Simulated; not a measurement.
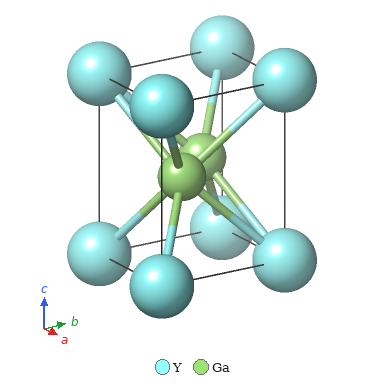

System: YGa₂, space group P6/mmm (No. 191) (cell built by us, not taken from a database). The picture shows the conventional cell.

The given structure:
```
Y Ga
1.0
     4.16091    0.00000    0.00000
    -2.08046    3.60345    0.00000
     0.00000    0.00000    4.04373
Y Ga
1 2
Direct
  0.00000 0.00000 0.00000
  0.33333 0.66667 0.50000
  0.66667 0.33333 0.50000
```

Calculation: plane-wave density functional theory, PAW datasets, Gaussian smearing 0.15 eV: harmonic lattice thermodynamics at fixed volume from displacements in the supercell given; kB is Boltzmann's constant. Level: PBEsol, no spin polarisation.

PAW set soft_2; wave cutoff 420 eV; k mesh of unit cell 10×10×8; supercell (2, 2, 2).

What does the calculation give for the phonon free energy, phonon entropy and phonon heat capacity against temperature? The temperature takes the values 100, 200, 300, 400, 500, 600, 700, 800, 900, 1000 K.

The phonon free energy falls from 22 meV/atom at temperature 100 K to −432 meV/atom at 1000 K. The phonon entropy rises from 1.670 kB/atom at temperature 100 K to 8.022 kB/atom at 1000 K. The phonon heat capacity rises from 2.076 kB/atom at temperature 100 K to 2.986 kB/atom at 1000 K. The zero point phonon energy is 27.4 meV/atom.

| temperature (K) | phonon free energy (meV/atom) | phonon entropy (kB/atom) | phonon heat capacity (kB/atom) |
| --- | --- | --- | --- |
| 100 | 22 | 1.670 | 2.076 |
| 200 | 0 | 3.351 | 2.691 |
| 300 | −34 | 4.478 | 2.853 |
| 400 | −77 | 5.309 | 2.915 |
| 500 | −125 | 5.963 | 2.945 |
| 600 | −179 | 6.502 | 2.962 |
| 700 | −237 | 6.959 | 2.972 |
| 800 | −299 | 7.356 | 2.978 |
| 900 | −364 | 7.707 | 2.983 |
| 1000 | −432 | 8.022 | 2.986 |

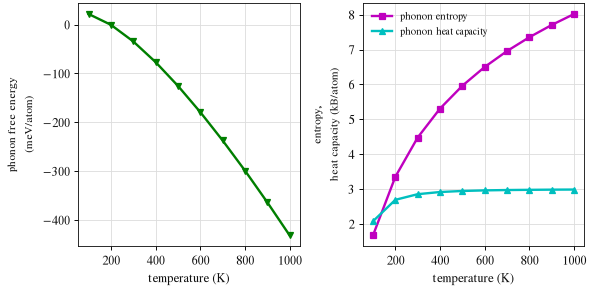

Limits of the calculation: a metal or a gap under 0.1 eV, low and unstable modes depend on mesh and smearing.

The PBEsol phonon run behind this needed 3.6 min (wall time) on 4 threads of Arm Neoverse V2, with a peak memory of 4.2 GiB. The command was `dft run input.yaml --threads 4 --pin off --max-ram 8192MiB --backend cpu --events-out ev --progress --plain --runs-dir out`. The host was shared, so the time is rough. The program was a development build.
